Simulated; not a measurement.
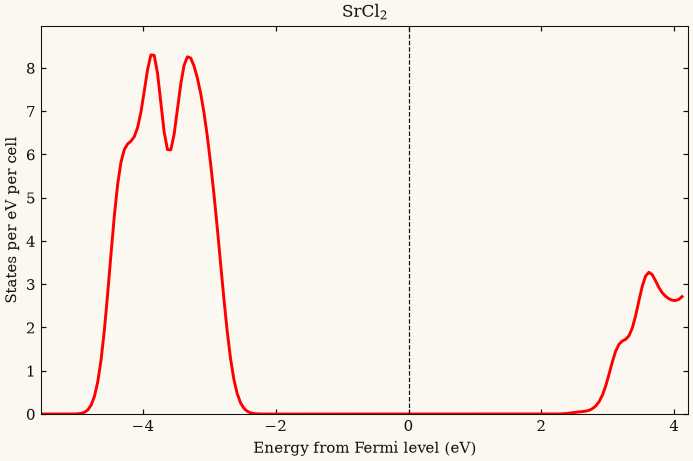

What does this figure show?

Density of states of SrCl$_{2}$, space group P-3m1 (No. 164), 3 atoms in the cell, 1T (CdI2) bulk type. Method: DFT, PBE, plane waves, PAW, no spin polarisation, 6×6×4 k mesh, 420 eV cutoff. Energies are counted from the Fermi level, put mid-gap where there is a gap. The curve is built from the levels of the k mesh with Gaussians 0.3 eV wide, which also blur the band edges.

There is a gap; over the k points computed it is 5.16 eV (direct among those points). The upper group of valence states starts about 2.1 eV under the valence-band top (which lies at −2.6 eV on this axis), with a gap beneath it; it holds about 12 electrons a cell.

Run time: the PBE single point behind this (3 atoms in its input) took 1.9 s of wall time on 4 threads of Arm Neoverse N1, with a peak memory of 0.35 GiB. The host was shared, so the time is rough. The program was a development build.
